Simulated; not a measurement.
BPt

```
B Pt
1.0
     3.20481    3.20481    0.00000
    -3.20481    3.20481    0.00000
     0.00000    0.00000    4.53198
B Pt
4 4
Cartesian
  -1.6024 1.6024 0.0000
  0.0000 0.0000 2.2660
  1.6024 1.6024 0.0000
  0.0000 3.2048 2.2660
  0.0000 0.0000 0.0000
  -1.6024 1.6024 2.2660
  0.0000 3.2048 0.0000
  1.6024 1.6024 2.2660
```

Space group Fm-3m; a structure generated by program, which may or may not match a known phase; computed without spin polarisation.

Computed with DFT PBE, scalar-relativistic, plane waves, PAW.

> What will maps of the valence pseudo-density and electron localisation function show?

B–Pt (2.27 Å): ρ at the midpoint is about 0.62 e/Å³, with its minimum of 0.53 e/Å³ about 0.9 Å from B; the ELF peaks at about 0.70 in the valence shell of B, 0.7 Å from its nucleus, and is about 0.35 at the midpoint.

> Metal or insulator at this level of theory?

It has no gap at the Fermi level in this calculation.

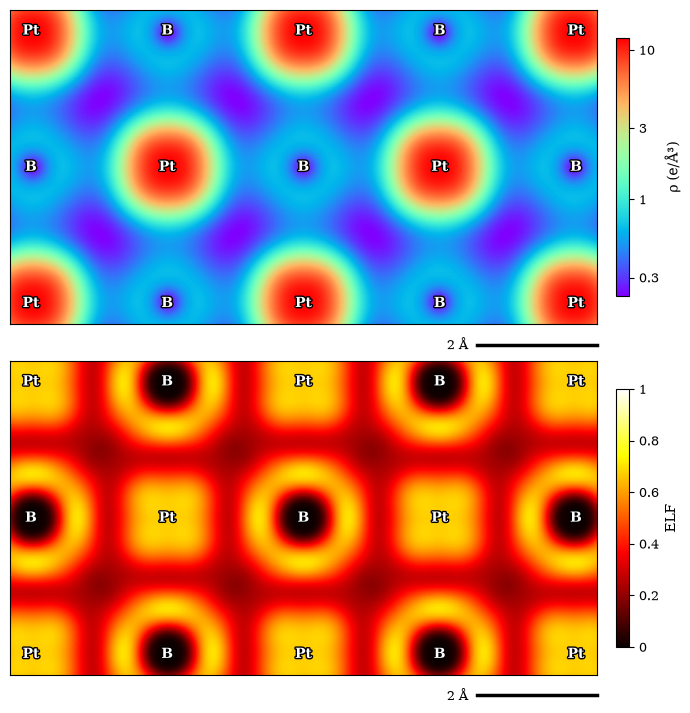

Computed valence pseudo-density and electron localisation function on the (001) plane of the conventional cell, in this order. 

The density is the valence pseudo-density of a PAW calculation; it isn't the true density close to the nuclei.

The PBE cell relaxation behind this (2 atoms in its input) needed 68 s (wall time) on one thread of Intel Xeon 6975P-C (Granite Rapids), with a peak memory of 0.69 GiB. Command: `dft run input.yaml --threads 1 --pin off --max-ram 2560MiB --backend cpu --events-out ev --progress --plain --runs-dir out`. The host was shared, and the program was a development build.
